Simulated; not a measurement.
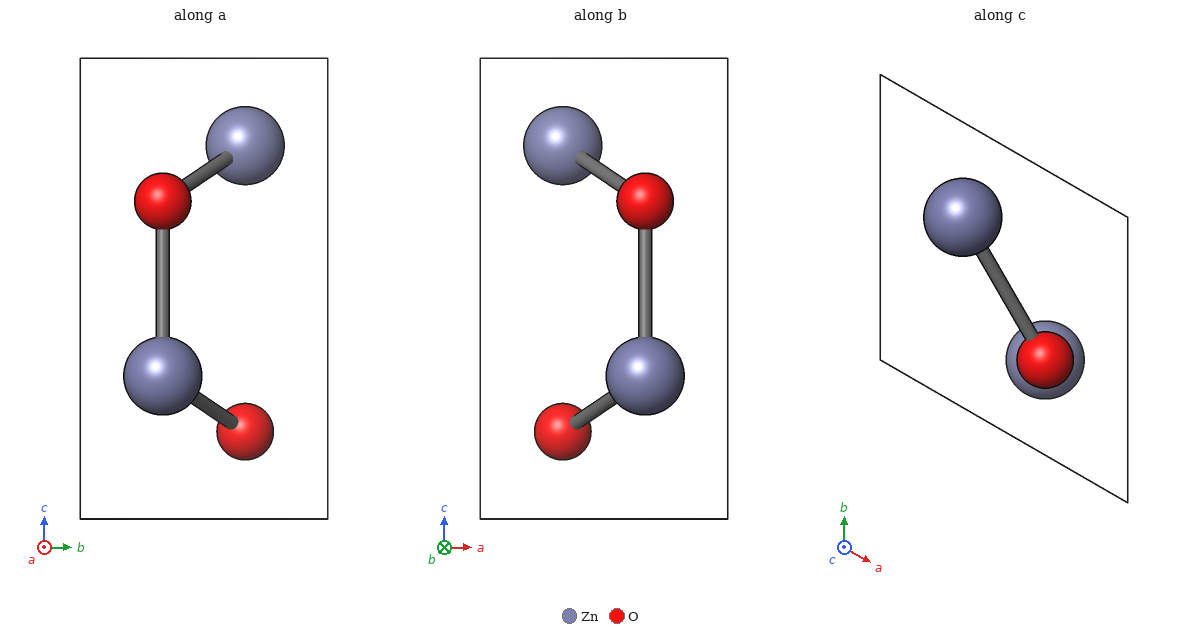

This ball-and-stick model is shown along the a axis, along the b axis and along the c axis. Thin lines show the conventional unit cell, with boundary atoms drawn in all their periodic places.

Lattice parameters: a = 3.2796 Å, b = 3.2796 Å, c = 5.2932 Å, α = 90.000°, β = 90.000°, γ = 120.000°.

**Set out the cell and atoms as a CIF in P1 with every atom of the cell, with free fractional coordinates to two decimals.**

```cif
data_structure
_symmetry_space_group_name_H-M 'P 1'
_symmetry_Int_Tables_number 1
_cell_length_a 3.2796
_cell_length_b 3.2796
_cell_length_c 5.2932
_cell_angle_alpha 90.000
_cell_angle_beta 90.000
_cell_angle_gamma 120.000
_cell_volume 49.31
loop_
_atom_site_label
_atom_site_type_symbol
_atom_site_fract_x
_atom_site_fract_y
_atom_site_fract_z
_atom_site_occupancy
Zn1 Zn 0.3333 0.6667 0.81 1
Zn2 Zn 0.6667 0.3333 0.31 1
O1 O 0.6667 0.3333 0.69 1
O2 O 0.3333 0.6667 0.19 1
```

Source of the structure: a structure type filled with these elements by a generator (whether the compound takes this form wasn't checked). Earlier steps of the study may have refined or changed the cell and positions. It was the input of a calculation with the program.

Timing: the run behind this (4 atoms in its input, 2 SCF iterations) needed 7 s on one thread of Arm Neoverse V1, with a peak memory of 0.32 GiB. The command was `dft run input.yaml --threads 1 --pin off --max-ram 2048MiB --backend cpu --events-out ev --progress --plain --runs-dir out`. The host was shared, so the time is rough. The program was a development build.
